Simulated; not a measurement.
```cif
data_structure
_symmetry_space_group_name_H-M 'P 1'
_symmetry_Int_Tables_number 1
_cell_length_a 3.8015
_cell_length_b 3.8015
_cell_length_c 5.6626
_cell_angle_alpha 90.000
_cell_angle_beta 90.000
_cell_angle_gamma 90.000
_cell_volume 81.83
loop_
_atom_site_label
_atom_site_type_symbol
_atom_site_fract_x
_atom_site_fract_y
_atom_site_fract_z
_atom_site_occupancy
Ge1 Ge 0.00000 0.00000 0.00000 1
Ge2 Ge 0.50000 0.50000 0.50000 1
Si1 Si 0.50000 0.00000 0.25000 1
Si2 Si 0.00000 0.50000 0.75000 1
```

Space group I-4m2; started from the zincblende prototype, which need not be the ambient phase; changed on purpose from its base cell (epitaxial xy strain -3.0%); computed pressure about 6 GPa in this cell.

Method: DFT, PBE, plane waves, PAW.

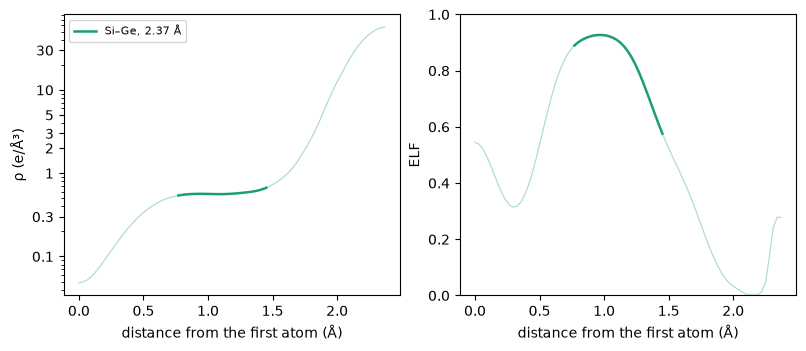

SiGe. Valence charge density (pseudo) and ELF along straight lines between neighbouring atoms. Thin, pale parts lie inside the atomic spheres.

The density is the valence pseudo-density of a PAW calculation; it isn't the true density close to the nuclei.

Q: What kind of bonding do the profiles show?

A: Si–Ge (2.37 Å): ρ is about 0.57 e/Å³ halfway; the ELF peaks at about 0.95 between the atoms; localised, covalent bonding.

Timing: the PBE single point behind this (2 atoms in its input) took 0.85 s of wall time on 4 threads (processor not recorded). The command was `dft run input.yaml --threads 4 --pin off --max-ram 3686MiB --backend cpu --events-out ev --progress --plain --runs-dir out`. The program was a development build.
